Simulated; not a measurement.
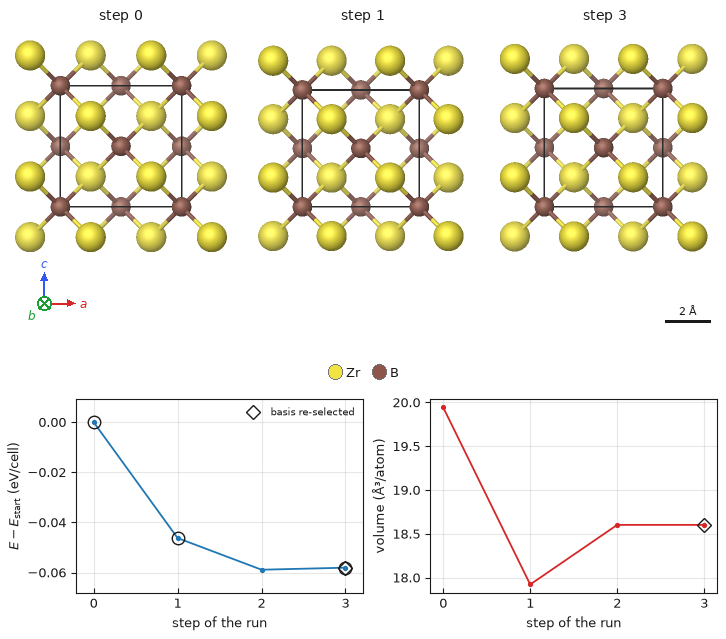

Frames of a relaxation of a crystal of ZrB (a generated structure, set up in F-43m) (coarse preliminary run), marked on the history of the run. Style: ball-and-stick. Shown: the conventional cell (4 times the calculation's cell), along the b axis. Lengths and directions refer to the drawn axes.

All numbers below come from DFT PBE, scalar-relativistic, plane waves, PAW. Set-up: plane-wave cutoff 420 eV; k-point mesh 6 × 6 × 6; occupations gaussian; smearing width 0.1 eV; no spin polarisation; cell and atoms relaxed; force threshold 0.04 eV/Å; at most 70 steps.

What happens along the run?

After 2 accepted moves (3 points after the start) the energy has fallen by 58.1 meV per cell of the calculation. All forces vanish by symmetry, so only the cell relaxes. The pressure goes from −6.26 to −0.35 GPa. The SCF was repeated once at an unchanged geometry on a basis and grid sized afresh for the cell, which shifted the energy by 0.8 meV per cell of the calculation at most. No atom moves by more than 0.005 Å relative to the cell. The volume changes by −6.7 %, with a = b = c 5.424 → 5.299 Å (−2.3 %). Some distances before and after: B–Zr 2.349 → 2.295 Å. The space group stays F-43m (No. 216). Energy changes below include the shifts from bases selected anew. From step 0 to 1: volume −10.1 %, energy −46.2 meV per cell of the calculation. From step 1 to 3: volume +3.8 %, energy −11.8 meV per cell of the calculation.

Time and hardware: the PBE cell relaxation behind this (2 atoms in its input) needed 5.2 s of wall time on one thread of Arm Neoverse V1, with a peak memory of 0.29 GiB. The command was `dft run input.yaml --threads 1 --pin off --max-ram 2048MiB --backend cpu --events-out ev --progress --plain --runs-dir out`. The host was shared with other jobs. The program was a development build.
